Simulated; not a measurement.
## A defect in a wire: Mo wire along [100], 5 atoms a period, Ti in place of one Mo

Wanted: the relaxed defect and the transmission past it, beside the channels of the perfect wire.

Calculated with an electronic-structure code; DFT PBE, plane waves, PAW; relaxation of a wire's period, in the first sound run; inputs show where later runs differ.

### 1. Set-up

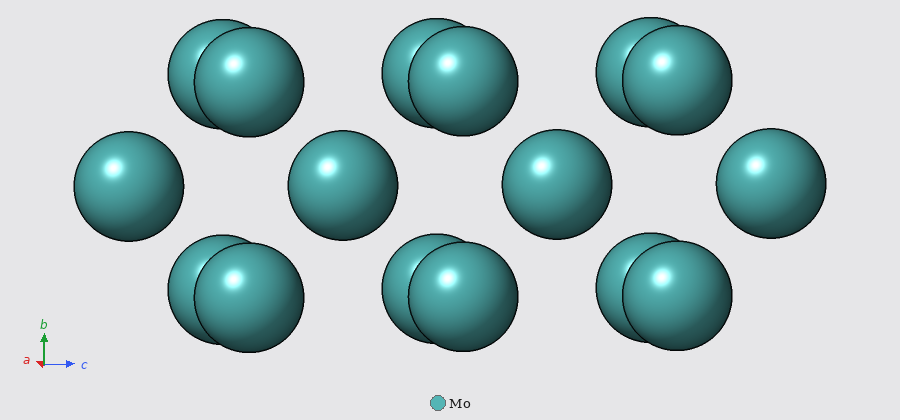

The starting structure, seen from the side, with the c axis across the page (molybdenum teal). 1×1×3 cells are drawn. Some periodic images of atoms are drawn too.

The cell holds 5 atoms: 5 Mo. Cell: a = 9.960 Å, b = 9.960 Å, c = 3.160 Å, α = 90.0°, β = 90.0°, γ = 90.0°. Vacuum lies along a and b. The structure's axis is c.

### 2. Relaxing the period

Band widths follow the bond lengths, so the wire is relaxed first. The atoms and the third cell vector are free; the box across stays fixed as vacuum. A Fermi-Dirac smearing is set since the result may be a metal. The pressure printed is a third of the stress's trace over the whole box, vacuum included; only the stress along the axis is relaxed.

input.yaml

```yaml
crystal:
  lattice:
    - [9.96, 0.0, 0.0]
    - [0.0, 9.96, 0.0]
    - [0.0, 0.0, 3.16]
  atoms:
    - { symbol: Mo, position: [0.5, 0.5, 0.0] }
    - { symbol: Mo, position: [0.341365462, 0.341365462, 0.5] }
    - { symbol: Mo, position: [0.341365462, 0.658634538, 0.5] }
    - { symbol: Mo, position: [0.658634538, 0.341365462, 0.5] }
    - { symbol: Mo, position: [0.658634538, 0.658634538, 0.5] }
kpoints:
  mp_grid: { grid: [1, 1, 26] }
scf:
  occupations: { method: fermi_dirac, width: 0.05 }
hamiltonian:
  xc: pbe
relax:
  cell: { fix: [a, b, alpha, beta, gamma] }
  max_steps: 60
```

Launch:

```console
dft run input.yaml --threads 16 --pin off --max-ram 61440MiB --backend cuda --events-out ev --progress --plain --runs-dir out --max-vram 78GiB
```

Numbers of over 12 decimals in the logs are rounded to 6 here.

Log:

```text
Engine: dft, aarch64-unknown-linux-gnu
Pseudopotentials: kind: paw
Pseudopotential: Mo, paw, valence charge 14, recommended cutoff 420 eV (normal), Mo.paw
Functional definition: PBE
  parameter kappa = 0.804
  parameter beta = 0.066725
  exchange = pbe_x(kappa = kappa, mu = beta*pi^2/3)
  correlation = pbe_c(beta = beta)
device memory: the entry about to start is reckoned to put 12.0 GiB on a device that reports 151.9 GiB free (of which the cap on the GPU budget leaves the run 78.0 GiB)
GPU FFT provider: cuFFT
GPU libraries: cuBLAS 13.8.1, cuFFT 12.4.0, cuSOLVER 12.3.2
GPU matrix products: emulated (plane waves: as basis.precision tells), large ones in fixed point in workspaces of 1.00 GiB
Crystal: 5 atoms, lattice volume = 313.477 Å³
Basis set: ecut = 420 eV, 6175 PW (Γ), exchange–correlation on 144×144×48 points (8 copies of the dense FFT grid, shifted against one another)
Bands: 42, of which v1, the nominal top of the filled ones, is band 35 counted from 1 (34 counted from 0)
Symmetry: 16 space group operations
Space group: P4/mmm (ITA 123), of the structure as read, at distance tolerance 6.8e-5 Å
k-points: 14 of 26
Non-local potential: Mo, projectors of the file, l = 0: 3, l = 1: 2, l = 2: 2, l = 3: 1
PAW form: soft (Blöchl's): semilocal exchange-correlation on the pseudo side does not see the compensation charge
PAW one-centre angular grid: Mo, 590 points (default); XC on 64 Gauss nodes
Initial density: superposition of atomic densities (neutral atoms: chi_scale 0, normalization atom), corrected by the library's trained network
Initial wavefunctions: pseudopotential atomic-orbital guess
GPU buffer pool allocated for 124416 grid points (all kernels)
GPU transforms: local potential and band sums: pruned to the plane-wave sphere, on 72×72×24
Functional: x = pbe(κ = 0.804, μ = 0.219515), c = pbe(β = 0.066725)
SCF iter   1: F=—  HF=-24764.697468 eV  |F-HF|=—  |Δ(HF+E_count)|=         —  Δρ=1.00e-2  dr2=6.42e-1  ethr=1.77e-3  ⟨swp⟩=6.9  Hψ=2213  notcnv=0
preconditioner: auto → LDOS  [metal: Δε(μ)=0.016 eV  Ē_g=2.309 eV  σ=0.050 eV  W_gap=0.08  n_scr=46 (ndim 8)  ℏωp=11.5 eV  f_vac=0.500  D(μ)=10.44/eV (n_scr^D=86)  β→1.0]
SCF iter   2: F=—  HF=-24764.667404 eV  |F-HF|=—  |Δ(HF+E_count)|=   3.01e-2  Δρ=6.95e-3  dr2=3.94e-1  ethr=9.18e-4  ⟨swp⟩=3.0  Hψ=1037  notcnv=0
SCF iter   3: F=—  HF=-24764.631677 eV  |F-HF|=—  |Δ(HF+E_count)|=   3.57e-2  Δρ=1.47e-3  dr2=1.65e-2  ethr=5.63e-4  ⟨swp⟩=2.2  Hψ=897  notcnv=0
SCF iter   4: F=—  HF=-24764.630587 eV  |F-HF|=—  |Δ(HF+E_count)|=   1.09e-3  Δρ=3.82e-4  dr2=5.31e-4  ethr=2.35e-5  ⟨swp⟩=2.1  Hψ=826  notcnv=0
SCF iter   5: F=—  HF=-24764.630606 eV  |F-HF|=—  |Δ(HF+E_count)|=   1.94e-5  Δρ=1.60e-4  dr2=9.16e-5  ethr=7.59e-7  ⟨swp⟩=2.6  Hψ=1166  notcnv=0
SCF iter   6: F=—  HF=-24764.631060 eV  |F-HF|=—  |Δ(HF+E_count)|=   4.54e-4  Δρ=3.51e-5  dr2=2.50e-6  ethr=1.31e-7  ⟨swp⟩=2.0  Hψ=806  notcnv=0
SCF iter   7: F=—  HF=-24764.631064 eV  |F-HF|=—  |Δ(HF+E_count)|=   4.00e-6  Δρ=9.24e-6  dr2=1.75e-7  ethr=3.57e-9  ⟨swp⟩=2.2  Hψ=822  notcnv=0
SCF iter   8: F=-24764.631064 eV  HF=-24764.631064 eV  |F-HF|=1.32e-8  |Δ(HF+E_count)|=   6.12e-7  Δρ=3.74e-6  dr2=4.12e-8  ethr=1.43e-10  ⟨swp⟩=5.4  Hψ=2111  notcnv=0
SCF 1 converged in 8 iterations: F = -24764.631064 eV  dr2 = 4.12e-8
  greatest PAW one-centre occupation: 0.998 electrons in one spin orbital (limit 2), on the Mo atom at site 3 (counted from 0), in its partial waves of l = 0
relax step   1: F+E_penalty+E_count = -24764.63106419 eV  Δ(F+E_penalty+E_count) = +0.000e0 eV  max|allowed force component| = 2.547e0 eV/Å  Δτ_max = 0.0000 Å  P = -8.849 GPa  Ω = 313.477 Å³  fix = [a, b, alpha, beta, gamma]  reactions: a -8.367, b -8.367 GPa  (8 SCF iters, dr2 threshold 1.00e-7 eV, accepted)
device memory: the entry about to start is reckoned to put 12.0 GiB (of the 12.0 GiB reckoned in all, the device holds 0.1 GiB already) on a device that reports 151.8 GiB free (of which the cap on the GPU budget leaves the run 77.9 GiB)
GPU FFT provider: cuFFT
GPU libraries: cuBLAS 13.8.1, cuFFT 12.4.0, cuSOLVER 12.3.2
GPU matrix products: emulated (plane waves: as basis.precision tells), large ones in fixed point in workspaces of 1.00 GiB
Crystal: 5 atoms, lattice volume = 306.189 Å³
Basis set: ecut = 420 eV, 6015 PW (Γ), exchange–correlation on 144×144×48 points (8 copies of the dense FFT grid, shifted against one another)
Initial density: handed on by an earlier stage of this run
Initial wavefunctions: those handed on with the density
GPU buffer pool allocated for 124416 grid points (all kernels)
GPU transforms: local potential and band sums: pruned to the plane-wave sphere, on 72×72×24
SCF iter   1: F=—  HF=-24767.511869 eV  |F-HF|=—  |Δ(HF+E_count)|=         —  Δρ=2.50e-2  dr2=3.72e0  ethr=3.10e-3  ⟨swp⟩=10.3  Hψ=2571  notcnv=0
preconditioner: auto → LDOS  [metal: Δε(μ)=0.088 eV  Ē_g=2.988 eV  σ=0.050 eV  W_gap=0.40  n_scr=46 (ndim 8)  ℏωp=11.6 eV  f_vac=0.540  D(μ)=6.64/eV (n_scr^D=28)  β→1.0]
SCF iter   2: F=—  HF=-24767.178734 eV  |F-HF|=—  |Δ(HF+E_count)|=   3.33e-1  Δρ=9.66e-3  dr2=2.62e-1  ethr=3.10e-3  ⟨swp⟩=2.4  Hψ=997  notcnv=0
SCF iter   3: F=—  HF=-24767.166079 eV  |F-HF|=—  |Δ(HF+E_count)|=   1.27e-2  Δρ=2.19e-3  dr2=2.31e-2  ethr=3.74e-4  ⟨swp⟩=2.4  Hψ=985  notcnv=0
SCF iter   4: F=—  HF=-24767.163530 eV  |F-HF|=—  |Δ(HF+E_count)|=   2.55e-3  Δρ=3.52e-4  dr2=6.61e-4  ethr=3.30e-5  ⟨swp⟩=2.1  Hψ=906  notcnv=0
SCF iter   5: F=—  HF=-24767.163429 eV  |F-HF|=—  |Δ(HF+E_count)|=   1.00e-4  Δρ=1.21e-4  dr2=8.31e-5  ethr=9.45e-7  ⟨swp⟩=2.6  Hψ=1132  notcnv=0
SCF iter   6: F=—  HF=-24767.163883 eV  |F-HF|=—  |Δ(HF+E_count)|=   4.53e-4  Δρ=4.52e-5  dr2=1.24e-5  ethr=1.19e-7  ⟨swp⟩=2.1  Hψ=961  notcnv=0
SCF iter   7: F=—  HF=-24767.163884 eV  |F-HF|=—  |Δ(HF+E_count)|=   1.45e-6  Δρ=1.72e-5  dr2=1.13e-6  ethr=1.77e-8  ⟨swp⟩=2.4  Hψ=1024  notcnv=0
SCF iter   8: F=-24767.163885 eV  HF=-24767.163885 eV  |F-HF|=5.31e-8  |Δ(HF+E_count)|=   4.69e-7  Δρ=4.31e-6  dr2=4.19e-8  ethr=7.14e-10  ⟨swp⟩=5.3  Hψ=2187  notcnv=0
SCF 2 converged in 8 iterations: F = -24767.163885 eV  dr2 = 4.19e-8
  greatest PAW one-centre occupation: 0.998 electrons in one spin orbital (limit 2), on the Mo atom at site 0 (counted from 0), in its partial waves of l = 0
[...]
relax step   5: F+E_penalty+E_count = -24767.89848953 eV  Δ(F+E_penalty+E_count) = -1.043e-1 eV  max|allowed force component| = 5.158e-2 eV/Å  Δτ_max = 0.0402 Å  P = +0.144 GPa  Ω = 329.791 Å³  energy of the carried Pulay correction = -9.199e-4 eV  fix = [a, b, alpha, beta, gamma]  reactions: a -0.181, b -0.181 GPa  (7 SCF iters, dr2 threshold 5.00e-7 eV, accepted)
relax step   6: F+E_penalty+E_count = -24767.93953640 eV  Δ(F+E_penalty+E_count) = -4.105e-2 eV  max|allowed force component| = 4.051e-2 eV/Å  Δτ_max = 0.0369 Å  P = +0.178 GPa  Ω = 341.114 Å³  energy of the carried Pulay correction = -1.531e-3 eV  fix = [a, b, alpha, beta, gamma]  reactions: a +0.054, b +0.054 GPa  (7 SCF iters, dr2 threshold 5.00e-7 eV, accepted)
relax step   7: F+E_penalty+E_count = -24767.94802429 eV  Δ(F+E_penalty+E_count) = -8.488e-3 eV  max|allowed force component| = 7.299e-3 eV/Å  Δτ_max = 0.0149 Å  P = +0.034 GPa  Ω = 347.151 Å³  energy of the carried Pulay correction = -1.849e-3 eV  fix = [a, b, alpha, beta, gamma]  reactions: a -0.028, b -0.028 GPa  (7 SCF iters, dr2 threshold 4.54e-7 eV, accepted)
relax step   8: F+E_penalty+E_count = -24767.94978657 eV  Δ(F+E_penalty+E_count) = -1.762e-3 eV  max|allowed force component| = 6.743e-3 eV/Å  Δτ_max = 0.0121 Å  P = -0.017 GPa  Ω = 351.659 Å³  energy of the carried Pulay correction = -2.082e-3 eV  fix = [a, b, alpha, beta, gamma]  reactions: a -0.032, b -0.032 GPa  (8 SCF iters, dr2 threshold 6.17e-8 eV, accepted)
relax step   9: F+E_penalty+E_count = -24767.95553047 eV  Δ(F+E_penalty+E_count) = -5.744e-3 eV  max|allowed force component| = 6.271e-3 eV/Å  Δτ_max = 0.0000 Å  P = +0.008 GPa  Ω = 351.659 Å³  fix = [a, b, alpha, beta, gamma]  reactions: a -0.026, b -0.026 GPa  stress off target by 7.72e-2 GPa on what of the cell is left free  SCF on the basis re-selected at this cell (its energy is not comparable with the rows above)  (9 SCF iters)
relax step  10: F+E_penalty+E_count = -24767.95576170 eV  Δ(F+E_penalty+E_count) = -2.312e-4 eV  max|allowed force component| = 5.279e-3 eV/Å  Δτ_max = 0.0048 Å  P = -0.016 GPa  Ω = 353.588 Å³  energy of the carried Pulay correction = -1.409e-4 eV  fix = [a, b, alpha, beta, gamma]  reactions: a -0.028, b -0.028 GPa  (7 SCF iters, dr2 threshold 1.49e-8 eV, accepted)
device memory: the entry about to start is reckoned to put 12.1 GiB on a device that reports 151.4 GiB free (of which the cap on the GPU budget leaves the run 78.0 GiB)
GPU FFT provider: cuFFT
GPU libraries: cuBLAS 13.8.1, cuFFT 12.4.0, cuSOLVER 12.3.2
GPU matrix products: emulated (plane waves: as basis.precision tells), large ones in fixed point in workspaces of 1.00 GiB
GPU buffer pool allocated for 124416 grid points (all kernels)
GPU transforms: local potential and band sums: pruned to the plane-wave sphere, on 72×72×24
iter 1 solved again at ethr=3.42e-7 eV; its pass at ethr=3.10e-3 eV (dr2=2.40e-4 eV) is discarded
SCF iter   1: F=—  HF=-24767.954650 eV  |F-HF|=—  |Δ(HF+E_count)|=         —  Δρ=2.76e-5  dr2=9.89e-7  ethr=3.42e-7  ⟨swp⟩=4.0  Hψ=4111  notcnv=0
preconditioner: auto → LDOS  [insulator: Δε(μ)=0.136 eV  Ē_g=3.096 eV  σ=0.050 eV  W_gap=0.54  n_scr=54 (ndim 8)  ℏωp=10.8 eV  f_vac=0.586  D(μ)=5.26/eV (n_scr^D=20)  ε∞_Penn≈13.2  β→1.0]
SCF iter   2: F=—  HF=-24767.955884 eV  |F-HF|=—  |Δ(HF+E_count)|=   1.23e-3  Δρ=8.64e-6  dr2=1.67e-6  ethr=1.41e-9  ⟨swp⟩=4.1  Hψ=1351  notcnv=0
SCF iter   3: F=—  HF=-24767.955883 eV  |F-HF|=—  |Δ(HF+E_count)|=   1.56e-7  Δρ=3.68e-6  dr2=1.91e-7  ethr=1.41e-9  ⟨swp⟩=2.0  Hψ=798  notcnv=0
SCF iter   4: F=—  HF=-24767.955879 eV  |F-HF|=—  |Δ(HF+E_count)|=   4.56e-6  Δρ=2.43e-6  dr2=1.28e-7  ethr=2.73e-10  ⟨swp⟩=2.0  Hψ=763  notcnv=0
SCF iter   5: F=—  HF=-24767.955883 eV  |F-HF|=—  |Δ(HF+E_count)|=   4.37e-6  Δρ=1.86e-6  dr2=2.67e-8  ethr=1.82e-10  ⟨swp⟩=2.0  Hψ=803  notcnv=0
SCF iter   6: F=—  HF=-24767.955883 eV  |F-HF|=—  |Δ(HF+E_count)|=   1.66e-7  Δρ=3.74e-7  dr2=1.40e-9  ethr=3.81e-11  ⟨swp⟩=2.0  Hψ=805  notcnv=0
SCF iter   7: F=—  HF=-24767.955883 eV  |F-HF|=—  |Δ(HF+E_count)|=   4.08e-8  Δρ=9.94e-8  dr2=1.08e-10  ethr=2.00e-12  ⟨swp⟩=2.0  Hψ=808  notcnv=0
SCF iter   8: F=-24767.955883 eV  HF=-24767.955883 eV  |F-HF|=2.55e-11  |Δ(HF+E_count)|=  4.00e-11  Δρ=1.94e-8  dr2=1.90e-12  ethr=1.00e-12  ⟨swp⟩=6.9  Hψ=2221  notcnv=0
SCF 11 converged in 8 iterations: F = -24767.955883 eV  dr2 = 1.90e-12
relax step  11: F+E_penalty+E_count = -24767.95588344 eV  Δ(F+E_penalty+E_count) = -1.217e-4 eV  max|allowed force component| = 5.257e-3 eV/Å  Δτ_max = 0.0000 Å  P = -0.016 GPa  Ω = 353.588 Å³  fix = [a, b, alpha, beta, gamma]  reactions: a -0.028, b -0.028 GPa  stress off target by 8.68e-3 GPa on what of the cell is left free  SCF on the basis re-selected at this cell (its energy is not comparable with the rows above)  (8 SCF iters)
basis re-selected at this cell: Δ(F+E_penalty+E_count) = -1.217e-4 eV, ΔP = -0.000 GPa vs the last step (what re-selecting the basis moved, of the pressure what is left beyond the Pulay correction that the steps carried, after the strain that the cell walked since its last selection, with what the two solves' SCF thresholds leave and, on support functions, any second-order correction that the steps lacked; it is no m [...]
SCF converged after 8 iterations
Free energy (F): -24767.955883 eV
Harris-Foulkes:  -24767.955883 eV  (|F-HF|=2.55e-11)
Internal energy: -24767.906193 eV  (E = F + TS)
E sigma→0 (E₀):  -24767.931038 eV
Entropy (-TS):   -0.049690 eV (-9.938 meV/atom)
Fermi energy:    2.148406 eV
--- Per-component energies (eV) ---
  E_band       = -1560.386582
  E_kinetic    = 2206.378758
  E_local      = -22528.408286  (includes V_loc(G=0)·N_el)
  E_nonlocal   = 731.874937
  E_hartree    = 9944.617132
  E_xc         = -907.579832
  E_vxc        = -1131.339268  (∫ρ·V_xc dr)
  E_paw        = -16012.177930  (= ΣΔE_a)
  E_vpaw       = -728.127039  (= ΣTr[D̂ρ^β])
  E_aug_tail   = 0.000209  (compensation charges beyond the density's cutoff)
  E_ewald      = 1797.388818
  E_smearing   = -0.049690  (= −TS)
  E_closure    = -0.000000  (closes the sum)
  Σ components = -24767.955883   (vs F -24767.955883, Δ=0.00e0)
--- Forces (eV/Å), atoms counted from 1 ---
  atom   1  Mo     0.00000000     0.00000000     0.00000000
  atom   2  Mo    -0.00525750    -0.00525750     0.00000000
  atom   3  Mo    -0.00525750     0.00525750     0.00000000
  atom   4  Mo     0.00525750    -0.00525750     0.00000000
  atom   5  Mo     0.00525750     0.00525750     0.00000000
  max |Σ_I F_I| component: 3.47e-18 eV/Å
--- Stress (GPa, compression-positive) ---
       -0.028275       0.000000       0.000000
        0.000000      -0.028275       0.000000
        0.000000       0.000000       0.008677
  P = ⅓ Tr σ = -0.0160 GPa (-0.160 kbar)
--- Band table (eV; the first three rows and the last of 14) ---
  k-point 0: bands = [... 31 lower, 1.0722, 1.2990, 1.9180, 1.9180, 1.9827, 2.8647, 2.8647, 2.9881, ... 3 higher]
  k-point 1: bands = [... 31 lower, 1.0451, 1.1792, 1.9266, 1.9266, 2.1199, 2.8671, 2.8671, 2.9654, ... 3 higher]
  k-point 2: bands = [... 31 lower, 0.9501, 0.9707, 1.9511, 1.9511, 2.4020, 2.8735, 2.8735, 2.8912, ... 3 higher]
  k-point 13: bands = [... 31 lower, 1.5403, 1.5403, 1.9628, 1.9628, 2.7310, 2.7310, 3.0133, 3.6718, ... 3 higher]
--- Relaxed structure (9 steps of the walk, 9 accepted, 2 SCFs on fresh bases) ---
  F+E_penalty+E_count = -24767.95588344 eV   max|allowed force component| = 5.257e-3 eV/Å   (the final SCF, on the basis selected at the relaxed cell)
  cell:  # Å, volume = 353.5877 Å³
    - [9.96, 0.0, 0.0]
    - [0.0, 9.96, 0.0]
    - [0.0, 0.0, 3.564335]
  atoms:
    - { symbol: Mo, position: [0.500000, 0.500000, 0.0] }
    - { symbol: Mo, position: [0.373188, 0.373188, 0.500000] }
    - { symbol: Mo, position: [0.373188, 0.626812, 0.500000] }
    - { symbol: Mo, position: [0.626812, 0.373188, 0.500000] }
    - { symbol: Mo, position: [0.626812, 0.626812, 0.500000] }
```

Elapsed: 5.4 s, on 1 × NVIDIA GB200 with 16 threads of Arm Neoverse V2, shared host; peak memory 1.1 GiB.

The steps of the relaxation:

| step | energy less that of the first step (eV) | largest force component (eV/Å) | pressure (GPa) | volume (Å³) |
| --- | --- | --- | --- | --- |
| 1 | 0.0000 | 2.5474 | -8.85 | 313.48 |
| 2 | -2.5328 | 1.3188 | -3.47 | 306.19 |
| 3 | -2.8885 | 1.0764 | 3.78 | 311.22 |
| 4 | -3.1631 | 0.1558 | 0.16 | 318.33 |
| 5 | -3.2674 | 0.0516 | 0.14 | 329.79 |
| 6 | -3.3085 | 0.0405 | 0.18 | 341.11 |
| 7 | -3.3170 | 0.0073 | 0.03 | 347.15 |
| 8 | -3.3187 | 0.0067 | -0.02 | 351.66 |
| 9* | -3.3245 | 0.0063 | 0.01 | 351.66 |
| 10 | -3.3247 | 0.0053 | -0.02 | 353.59 |
| 11* | -3.3248 | 0.0053 | -0.02 | 353.59 |

Relaxation steps marked * repeat the geometry before them on a plane-wave basis chosen anew for their cell, so energy and pressure can jump there.

The run keeps the 16 symmetry operations that it works with, so distortions that break them were not tested.

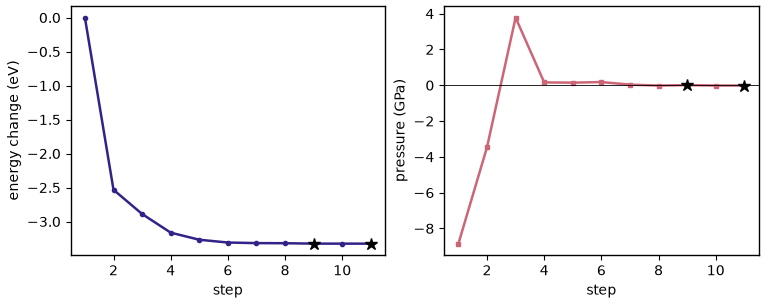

Energy and pressure along the relaxation. Stars mark steps on a basis chosen anew.

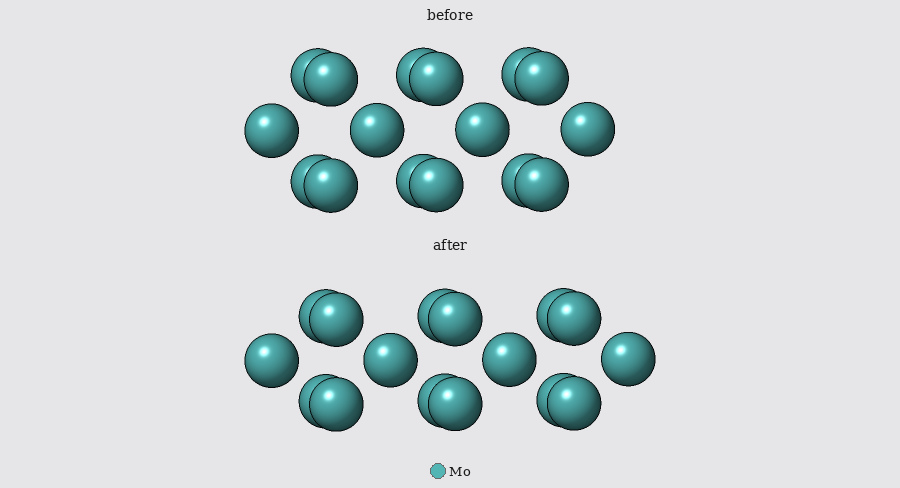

The structure before and after the relaxation, drawn at the same scale.

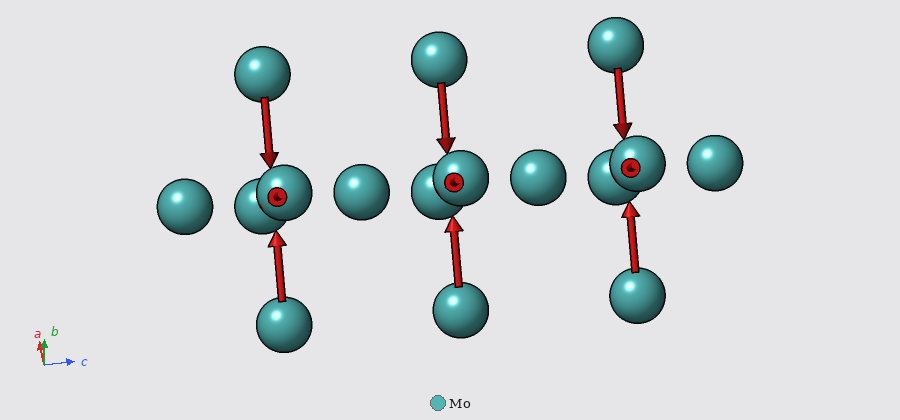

Displacements in the relaxation, exaggerated, measured against the changing cell; the longest in the cell stands for 0.45 Å. 1×1×3 cells are drawn. Some periodic images of atoms are drawn too.

| cell as run | before | after | change |
| --- | --- | --- | --- |
| c (Å) | 3.160 | 3.564 | +12.8 % |

The atoms that moved most (Å, along periodic axes as changes of fractional coordinates times the final cell, across vacuum about the mean position):

| atom | dx | dy | dz | length |
| --- | --- | --- | --- | --- |
| Mo5 | -0.317 | -0.317 | 0.000 | 0.448 |
| Mo4 | -0.317 | 0.317 | 0.000 | 0.448 |
| Mo3 | 0.317 | -0.317 | 0.000 | 0.448 |
| Mo2 | 0.317 | 0.317 | 0.000 | 0.448 |

Final coordinates:

```xyz
5
Lattice="9.9600 0.0000 0.0000 0.0000 9.9600 0.0000 0.0000 0.0000 3.5643" Properties=species:S:1:pos:R:3
Mo    4.9800    4.9800    0.0000
Mo    3.7170    3.7170    1.7822
Mo    3.7170    6.2430    1.7822
Mo    6.2430    3.7170    1.7822
Mo    6.2430    6.2430    1.7822
```

Numbers from this step:

```
energy at zero smearing    : -24767.9310 eV
cell length along the wire : 3.564 Å
```

The cell's length comes to 3.564 Å with spin left out. That is +13 % against the start, more than a small adjustment.

The cell grew by 12.8 % in its periodic edges. From the first step to the last the energy fell by 3.325 eV, across changes of basis, and the largest move was 0.45 Å (Mo5 and 3 other atoms alike).

(Part 1 of 5 ends here.)

[Logs are printed without paths, hosts, clocks, repeated set-up lines and the standing remarks that a program may print on its own settings, such as how far it seeks lower states.]

[Hosts, paths, dates, database ids (printed as entryN), source tags and the programs' standing remarks are cut or masked in the printed files.]
